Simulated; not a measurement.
**TiSe: density, localisation and related maps**

```cif
data_structure
_symmetry_space_group_name_H-M 'P 1'
_symmetry_Int_Tables_number 1
_cell_length_a 4.2394
_cell_length_b 4.2394
_cell_length_c 5.9087
_cell_angle_alpha 90.000
_cell_angle_beta 90.000
_cell_angle_gamma 120.000
_cell_volume 91.97
loop_
_atom_site_label
_atom_site_type_symbol
_atom_site_fract_x
_atom_site_fract_y
_atom_site_fract_z
_atom_site_occupancy
Ti1 Ti 0.00061 0.01077 0.00328 1
Ti2 Ti 0.98837 0.98457 0.49535 1
Se1 Se 0.67069 0.33296 0.25018 1
Se2 Se 0.33488 0.65667 0.74689 1
```

Space group P1; a generated structure, not necessarily the stable one; built by placing these elements on a known structure type; changed on purpose from its base cell (atoms moved at random by about 0.05 A); computed pressure about −13 GPa in this cell.

All numbers below come from Kohn-Sham DFT of a periodic cell, PBE, built-in PAW.

Core electrons are frozen (PAW), and the valence fields are smoothed inside the atomic spheres.

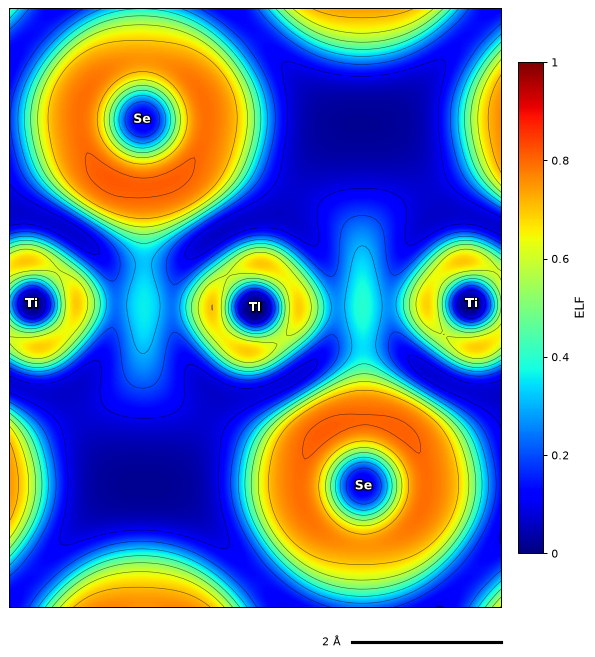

Figure 1. Electron localisation function on the (110) plane of the conventional cell.

### Describe what can be read from this map.

- The plane passes through Ti and Se nuclei.
- Ti–Se (2.80 Å): the ELF is about 0.50 at the midpoint.
- Ti–Ti (2.91 Å): the ELF is about 0.40 at the midpoint.
- Ti–Se (2.84 Å): the ELF is about 0.45 at the midpoint.
- Ti–Se (2.89 Å): the ELF is about 0.45 at the midpoint.
- Ti–Se (2.95 Å): the ELF is about 0.45 at the midpoint.
- The features right at Ti lie inside the PAW spheres, where the map follows smoothed inner orbitals and isn't to be read closely.

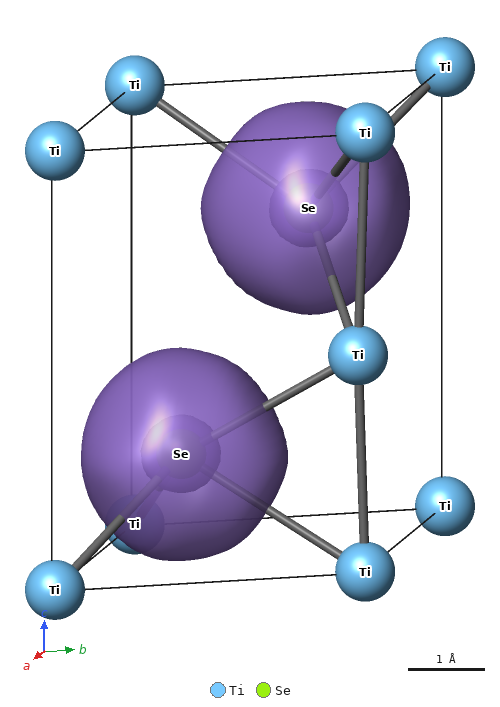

Figure 2. Isosurface of the ELF at 0.6 (purple), seen slightly off an axis. Core shells and regions of very low density are left out. Sticks mark near contacts.

### What do the ELF domains correspond to?

The surface consists of two regions wrapped around Se (the valence shell of each), counted in one cell of 4 atoms. Regions shared between cells count once.

### Does the calculation make it a metal, or give it a gap?

It has no gap at the Fermi level in this calculation; for some compounds with open d or f shells that is a failure of the functional, or of the magnetic order tried, and not a property.

Cost: the PBE single point behind this (4 atoms in its input) needed 24 s of wall time on 2 threads of Arm Neoverse V2, with a peak memory of 0.61 GiB. The command was `dft run input.yaml --threads 2 --pin off --max-ram 5120MiB --backend cpu --events-out ev --progress --plain --runs-dir out`. The host was shared, and the program was a development build.
